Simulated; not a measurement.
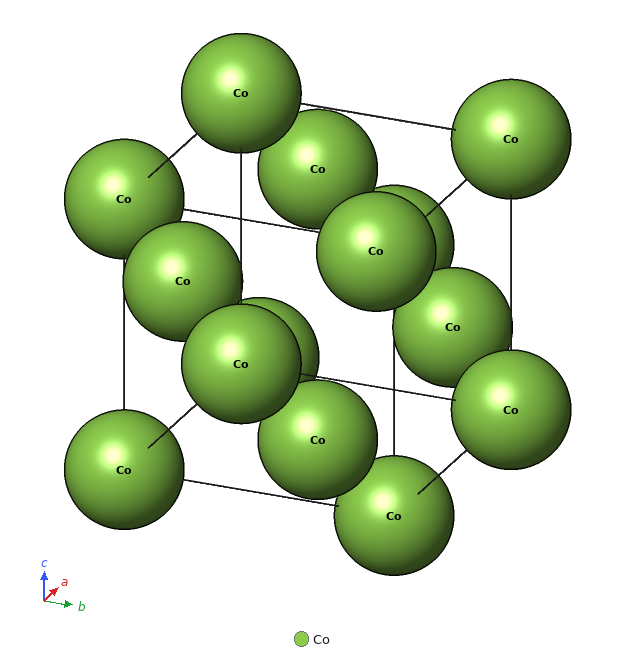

Drawn in the spheres-only manner and seen from a general direction. The conventional unit cell is drawn as a box.

Co, space group Fm-3m (No. 225), a = 3.54 Å, b = 3.54 Å, c = 3.54 Å, α = 90.00°, β = 90.00°, γ = 90.00°.

Results below were computed with DFT PBE, scalar-relativistic, plane waves, PAW; the settings were a cutoff energy of 420 eV, k-points about 0.15 Å⁻¹ apart, Gaussian smearing of 0.05 eV, collinear spins. The state is ferromagnetic, in a cell of 1 atoms.

Question: Is the electronic structure metallic or gapped?

Answer: No gap: in this calculation bands cross the Fermi level.

Question: What is the computed pressure?

Answer: The computed pressure is -3.8 GPa (stretched: it would shrink).

The cell started as a structure type filled with this element by a generator (whether the element takes this form wasn't checked). Earlier steps of the study may have refined or changed the cell and positions. It was run through an electronic-structure code as a DFT input.

Cost: the PBE single point behind this took 2.9 s of wall time on 2 threads (processor not recorded). The program was a development build.
